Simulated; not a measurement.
```
B P
1.0
     2.31368    0.00000   -2.31368
    -2.31368    2.31368    0.00000
     4.52174    4.52174    4.52174
B P
3 3
Direct
  0.66667 0.33333 0.33280
  0.33333 0.66667 0.66613
  0.00000 0.00000 0.99946
  0.00000 0.00000 0.25054
  0.66667 0.33333 0.58387
  0.33333 0.66667 0.91720
```

Space group R3m; started from the zincblende prototype, which need not be the ambient phase; changed on purpose from its base cell (epitaxial 111 strain +2.0%); computed pressure about −7 GPa in this cell.

Level of theory: DFT, HSE06, plane waves, PAW.

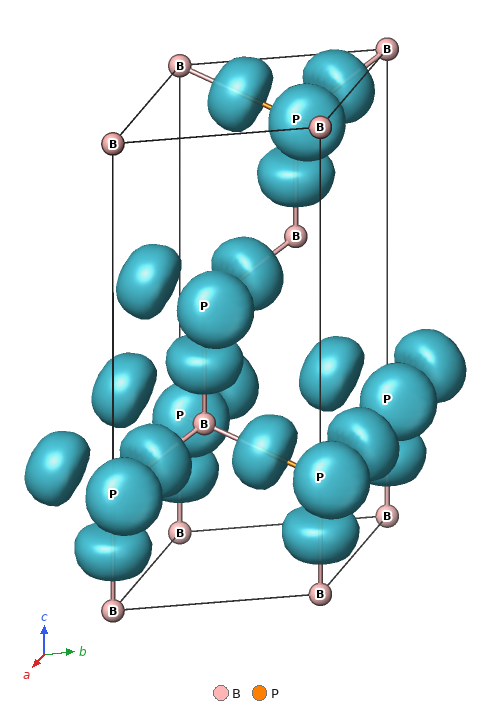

BP. Isosurface of the ELF at 0.8 (cyan), seen at an oblique angle. Only the valence region is drawn (cores and ρ < 0.01 e/Å³ removed). Sticks mark near contacts.

In a PAW calculation such maps are meaningful between the atoms, not at the nuclei.

Question: Where are the electrons localised?

Answer: The ELF exceeds this value in twelve regions between bonded B–P atoms (shared pairs), counted in one cell of 6 atoms. Any copies at cell faces, edges or corners count once. Profiles from the grid: B–P (1.97 Å): the ELF peaks at about 0.95 between the atoms, as expected for localised, covalent bonding.

Question: Does the calculation give a band gap?

Answer: It is gapped, with a Kohn–Sham gap of 1.9 eV at the computed k-points, an upper bound to the gap of this method.

The HSE06 single point behind this (2 atoms in its input) took 19 s on one NVIDIA H100 GPU, with 2 threads of AMD EPYC 7R13 (Zen 3). The host was shared with other jobs. The program was a development build.
